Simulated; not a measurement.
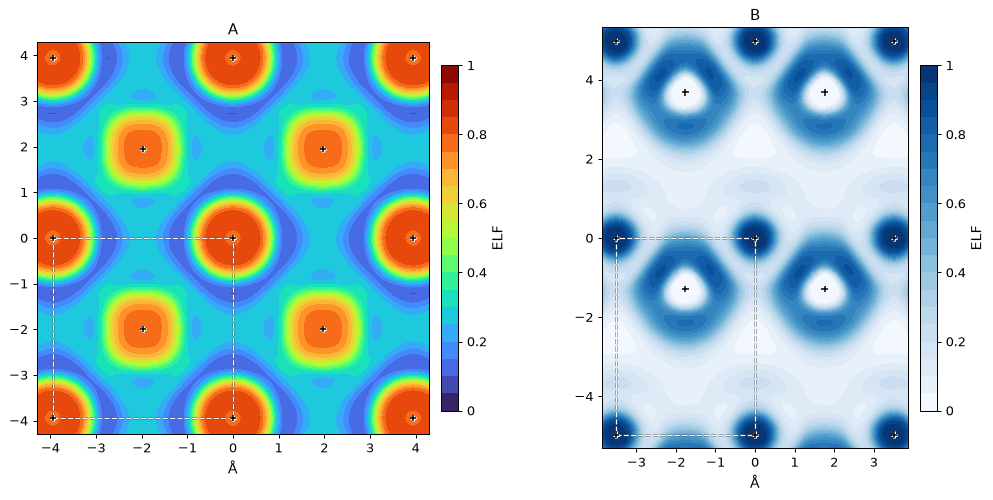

The electron localisation function of 2 systems, each on a plane through atoms (crosses mark nuclei in the plane).

All numbers below come from DFT PBE, scalar-relativistic, plane waves, PAW.

System 1: HfRh₃, the (010) plane of the conventional cell. Space group P4mm; started from the AuCu3 prototype; changed on purpose from its base cell (atom 1 (Hf) moved 0.02 A along x); computed without spin polarisation.

```xyz
4
Lattice="0.0000 3.9457 0.0000 0.0000 0.0000 3.9457 3.9457 0.0000 0.0000" Properties=species:S:1:pos:R:3 pbc="T T T"
Hf    0.0200    0.0000    0.0000
Rh    0.0000    1.9728    1.9728
Rh    1.9728    1.9728    0.0000
Rh    1.9728    0.0000    1.9728
```

System 2: CoP, the (010) plane of the conventional cell. Space group Imm2; started from the zincblende prototype, which need not be the ambient phase; changed on purpose from its base cell (atom 2 (P) moved 0.05 A along z); not relaxed (largest force 0.6 eV/Å); the program warned that a starting moment wasn't kept; spin-polarised, but the moments vanished.

```
CELL_PARAMETERS angstrom
2.48467 2.48467 0.00000
2.48467 -2.48467 0.00000
0.00000 0.00000 -4.96933
ATOMIC_POSITIONS crystal
Co 0.50000 0.50000 0.50000
Co 0.00000 0.00000 0.00000
P 0.50000 0.00000 0.73994
P 0.00000 0.50000 0.23994
```

> Match each panel to its system.

Panel A is system 1, HfRh₃: the plane holds Hf and Rh. Hf–Rh (2.80 Å): the ELF is about 0.25 at the midpoint: no localised pair shows between them. Panel B is system 2, CoP: the plane holds Co and P. Co–P (2.18 Å): the ELF peaks at about 0.85 in the valence shell of P, 0.8 Å from its nucleus, and is about 0.55 at the midpoint.

Of two timed runs behind this (PBE single point; inputs of 2 to 4 atoms), the shorter needed 16 s of wall time and the longer 19 s, on 2 threads of Arm Neoverse V2. Launch command: `dft run input.yaml --threads 2 --pin off --max-ram 2662MiB --backend cpu --events-out ev --progress --plain --runs-dir out`. The hosts were shared with other jobs. The program was a development build.
